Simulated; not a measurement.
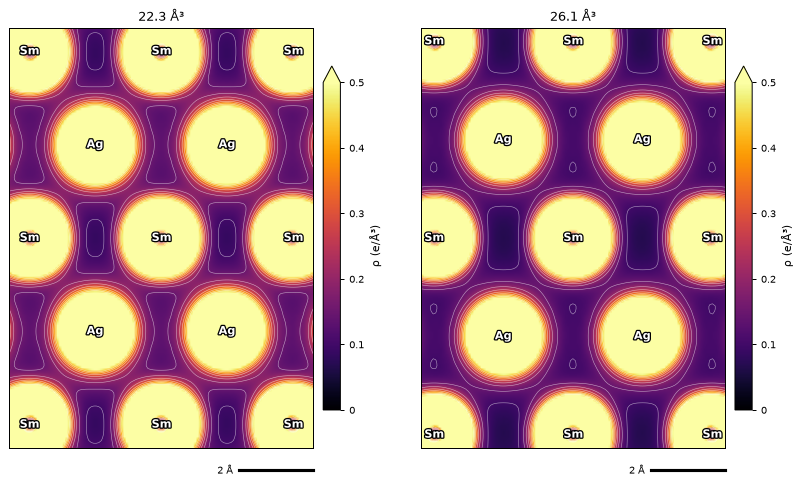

SmAg. The valence charge density (pseudo) of cells scaled evenly to different volumes (given per atom above each panel), on the (101̄) plane of each (indices in the axes of the cell below), at one length scale and on one colour scale.

A generated structure, not necessarily the stable one; computed without spin polarisation; no Hubbard U on the f states and no spin–orbit coupling.

Method: DFT PBE, scalar-relativistic, plane waves, PAW; 4f electrons in the core of a trivalent norm-conserving potential.

The largest cell:

```yaml
crystal:
  lattice:
    - [3.73823, 0.00000, 0.00000]
    - [0.00000, 3.73823, 0.00000]
    - [0.00000, 0.00000, 3.73823]
  atoms:
    - { symbol: Sm, position: [0.00000, 0.00000, 0.00000] }
    - { symbol: Ag, position: [0.50000, 0.50000, 0.50000] }
```

| volume (Å³/atom) | Sm–Ag contact in the plane (Å) | ρ at its midpoint (e/Å³) | pressure (GPa) | 
| --- | --- | --- | --- |
| 22.32 | 3.072 | 0.188 | 10.4 | 
| 25.36 | 3.206 | ? | ? | 
| 26.12 | 3.237 | 0.147 | −1.7 | 

### Estimate the missing row, and compare with the calculation.

Over the known rows ln ρ falls by 1.49 per Å of Sm–Ag distance (the line through the two), which gives 0.154 e/Å³ at 3.206 Å; the calculation gives 0.154 e/Å³. For the pressure, a straight line in volume between the neighbouring rows gives 0.7 GPa; the calculation gives 0.0, lower because pressure rises ever faster on compression.

Timing: 3 timed runs behind this (PBE single point; inputs of 2 atoms) took 8.6 to 17 s of wall time each, on one thread of Arm Neoverse V2. Launch command: `dft run input.yaml --threads 1 --pin off --max-ram 2816MiB --backend cpu --events-out ev --progress --plain --runs-dir out`. The hosts were shared, so the times are rough. The program was a development build.
